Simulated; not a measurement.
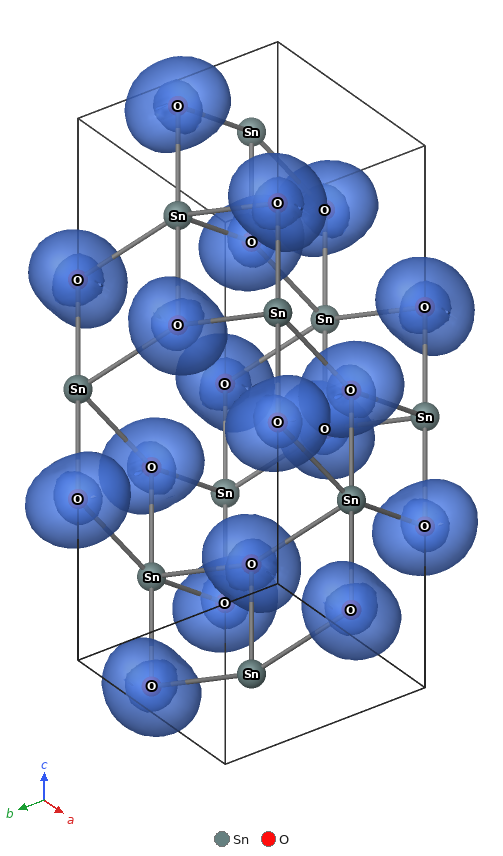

The picture shows: SnO2. Isosurface of the electron localisation function at 0.75 (blue), seen at an oblique angle. Only the valence region is drawn (cores and ρ < 0.01 e/Å³ removed). Sticks mark near contacts.

Space group I4₁/amd; a structure generated by program, which may or may not match a known phase.

Computed with an electronic-structure code, DFT PBE, scalar-relativistic, plane waves, PAW.

Core electrons are frozen (PAW), and the valence fields are smoothed inside the atomic spheres.

> Identify the bonds, lone pairs and shells in this picture.

The ELF exceeds this value in eight regions wrapped around O (the valence shell of each), counted in one cell of 12 atoms. Regions shared between cells count once. Profiles from the grid: Sn–O (2.09 Å): the ELF peaks at about 0.80 in the valence shell of O, 0.6 Å from its nucleus, and is about 0.25 at the midpoint: no shared electron pair shows on this line.

Time and hardware: the PBE cell relaxation behind this (6 atoms in its input) took 3.6 min of wall time on one thread of Intel Xeon at 2.5 GHz (Skylake/Cascade Lake), with a peak memory of 0.55 GiB. The host was shared with other jobs. The program was a development build.
